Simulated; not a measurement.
**InGaP₂: density, localisation and related maps**

The calculation's input:

```
crystal:
  lattice:
    - [-3.3981772466, 3.3981772466, 3.1711840582]
    - [3.3981772466, -3.3981772466, 3.1711840582]
    - [3.3981772466, 3.3981772466, -3.1711840582]
  atoms:
    - { symbol: In, position: [0.75, 0.75, 0.0] }
    - { symbol: In, position: [0.25, 0.25, 0.0] }
    - { symbol: Ga, position: [0.25, 0.75, 0.5] }
    - { symbol: Ga, position: [0.75, 0.25, 0.5] }
    - { symbol: P, position: [0.1921275105, 0.6921275105, 0.8842550211] }
    - { symbol: P, position: [0.6921275105, 0.8078724895, 0.5] }
    - { symbol: P, position: [0.3078724895, 0.1921275105, 0.5] }
    - { symbol: P, position: [0.8078724895, 0.3078724895, 0.1157449789] }
kpoints:
  mp_grid: { grid: [6, 6, 6] }
hamiltonian:
  xc: r2scan
  dispersion: rvv10
scf:
  occupations: { method: fermi_dirac, width: 0.03 }
relax:
  f_tol: 0.01
  cell: {}
  max_steps: 120
output:
  write_density: true
  write_potential: true
  elf: true
  volumetric_format: npy
```

Run with:

```sh
dft run input.yaml --threads 2 --pin off --max-ram 20275MiB --backend cpu --events-out ev --progress --plain --runs-dir out
```

Below, planes, directions and counts refer to the conventional cell (a = 6.86 Å, b = 6.86 Å, c = 6.40 Å, α = 90.00°, β = 90.00°, γ = 90.00°).

The fields are those of the relaxed geometry.

Space group I4/mcm; a cell that goes back to a database of computed crystals (as listed there, or changed since), not necessarily the ambient phase; started from the NaAlTe2-140 prototype, which need not be the ambient phase.

The calculation used DFT, r2SCAN+rVV10, plane waves, PAW.

Core electrons are frozen (PAW), and the valence fields are smoothed inside the atomic spheres.

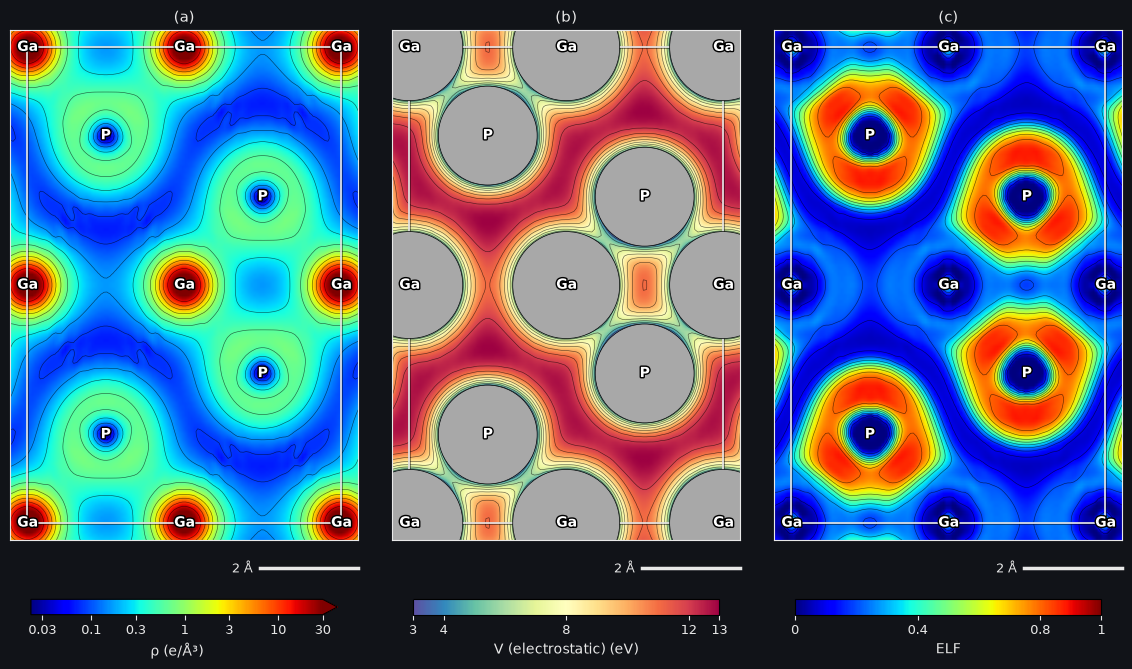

Figure 1. (a) valence pseudo-density; (b) electrostatic potential (local pseudopotential plus Hartree) felt by an electron; (c) ELF on the (110) plane of the conventional cell. Grey discs cover the atomic cores in the potential map.

Q: Read the bonding off the picture.

A: The plane passes through Ga and P nuclei. Ga–P (2.41 Å): ρ at the midpoint is about 0.5 e/Å³; the ELF peaks at about 0.90 in the valence shell of P, 0.8 Å from its nucleus, and is about 0.75 at the midpoint. Between the atoms the lowest density in this plane is 0.06 e/Å³. Outside the cores the potential energy rises away from the atoms and is highest about 1.7 Å from the nearest atoms; its zero is arbitrary.

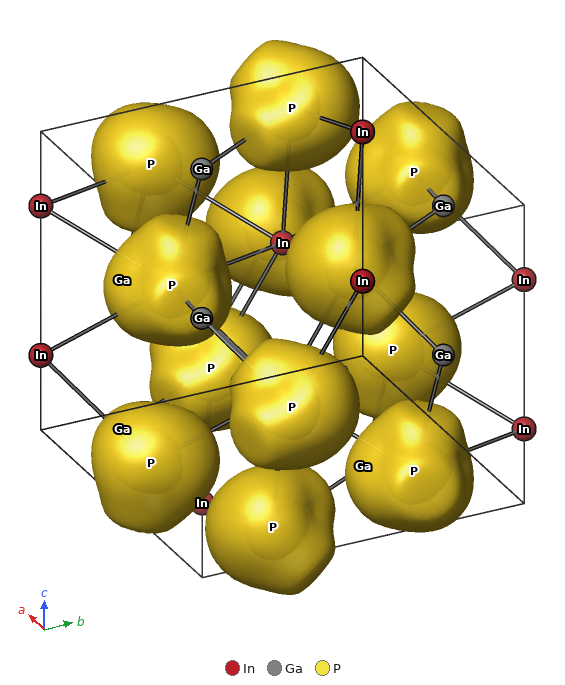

Figure 2. Isosurface of the electron localisation function at 0.65 (yellow), seen at an oblique angle. Core shells and regions of very low density are left out. Sticks mark near contacts.

Q: Where are the electrons localised?

A: The ELF exceeds this value in eight regions on P in which the atom's valence shell and bonds are merged, counted in one cell of 16 atoms. Regions shared between cells count once. Along the contacts the grid gives the following. In–P (2.97 Å): the ELF peaks at about 0.85 in the valence shell of P, 0.8 Å from its nucleus, and drops to about 0.20 between the two atoms.

Timing: the r2SCAN+rVV10 relaxation behind this (8 atoms in its input) took 88 s (wall time) on 2 threads of AMD EPYC 7R13 (Zen 3), with a peak memory of 1.1 GiB. The host was shared, and the program was a development build.
